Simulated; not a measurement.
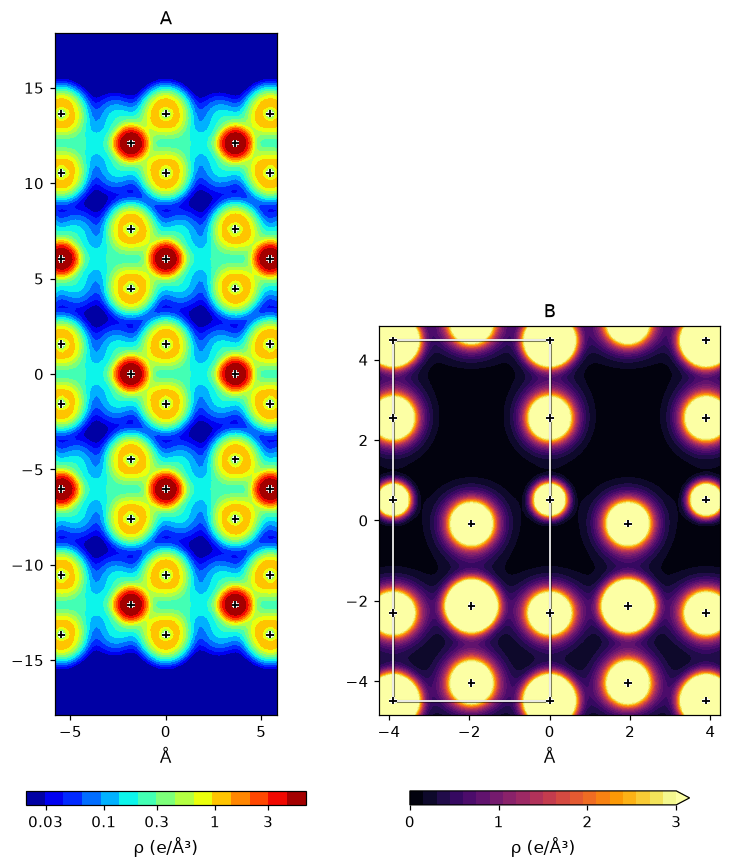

The valence electron density of 2 systems, each on a plane through atoms (crosses mark nuclei in the plane).

Level of theory: DFT r2SCAN, scalar-relativistic, plane waves, PAW.

System 1: MoS2, the (110) plane of the calculation cell, a cut from vacuum to vacuum. Computed without spin polarisation.

```xyz
15
Lattice="3.1600 0.0000 0.0000 -1.5800 2.7366 0.0000 0.0000 0.0000 43.7300" Properties=species:S:1:pos:R:3 pbc="T T T"
S     1.5800    0.9122    8.2125
Mo    0.0000    1.8244    9.7776
S     1.5800    0.9122   11.3405
S     0.0000    1.8244   14.2612
Mo    1.5800    0.9122   15.8237
S     0.0000    1.8244   17.3862
S     1.5800    0.9122   20.3025
Mo    0.0000    1.8244   21.8650
S     1.5800    0.9122   23.4275
S     0.0000    1.8244   26.3438
Mo    1.5800    0.9122   27.9063
S     0.0000    1.8244   29.4688
S     1.5800    0.9122   32.3895
Mo    0.0000    1.8244   33.9524
S     1.5800    0.9122   35.5175
```

System 2: LiTi2O4, the (100) plane of the conventional cell. Space group Pmma; a generated structure, not necessarily the stable one; spin-polarised.

Match each panel to its system.

Panel A is system 1, MoS2: the plane holds S and Mo. Mo–S (2.40 Å): ρ is about 0.62 e/Å³ halfway. Panel B is system 2, LiTi2O4: the plane holds Ti, O and Li. Ti–O (1.91 Å): ρ at the midpoint is about 0.8 e/Å³.

Wall time of the runs: r2SCAN single point (15 atoms), 42 s; r2SCAN cell relaxation (14 atoms), 14 min. They ran on 4 threads of Arm Neoverse V1. Launch command of the longer: `dft run input.yaml --threads 4 --pin off --max-ram 12288MiB --backend cpu --events-out ev --progress --plain --runs-dir out`. This isn't a like-for-like benchmark. The hosts were shared, so the times are rough. The program was a development build.
